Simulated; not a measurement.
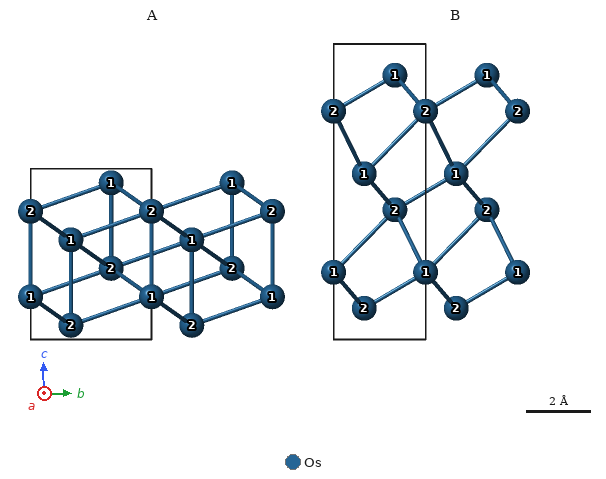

Two geometries of crystalline Os (built on the grey arsenic (A7)_166 type) (coarse preliminary run), drawn at one scale. One is the start of a relaxation, the other its converged end. The picture is a ball-and-stick view of the conventional cell (3 times the calculation's cell), repeated 1 × 2 × 1 with one cell outlined, seen along the a axis. Lengths and directions refer to the drawn axes.

Theory: DFT PBE, scalar-relativistic, plane waves, PAW. (plane-wave cutoff 420 eV; k-point mesh 6 × 6 × 6; occupations gaussian; smearing width 0.1 eV; no spin polarisation; cell and atoms relaxed; force threshold 0.04 eV/Å; at most 70 steps)

### Which of the two is the end point?

Structure A is the relaxed one. Case: grey arsenic (A7) type (R-3m, No. 166). The largest moves relative to the cell, 0.12 Å, are those of Os1 and Os2. Os2 goes along −c. The volume changes by −0.1 %, with a = b 3.326 → 4.370 Å (+31.4 %), c 9.250 → 5.350 Å (−42.2 %). Among the contacts that change: Os1–Os2 5.041 → 2.675 Å, Os1–Os2 (another image) 4.210 → 2.675 Å, Os1–Os2 (another image) 2.226 → 2.676 Å, Os1–Os2 (another image) 2.742 → 2.676 Å. New near contacts form: Os1–Os2 (4.21 → 2.68 Å), Os1–Os2 (5.04 → 2.67 Å). Among the angles between lasting bonds that change: Os2–Os1–Os2 74.7° → 109.5°, Os2–Os1–Os2 93.4° → 70.5°, Os2–Os1–Os2 164.8° → 180.0°. The space group (tolerance 0.01 Å) goes from R-3m (No. 166) to Im-3m (No. 229). Over 21 accepted moves (25 points after the start) the energy falls by 1346 meV per atom. Largest force component: 4.6 eV/Å at the start, 0.002 eV/Å at the end. The pressure goes from 78.95 to 0.03 GPa. The line search rejected the trial step at point 15 of the run, counted from 0. At 3 points the geometry stayed and the basis and grid were re-selected for the new cell (energy shift of 18.3 meV per atom at most each time).

Cost: the PBE cell relaxation behind this (2 atoms in its input) took 56 s (wall time) on one thread (processor not recorded). The program was a development build.
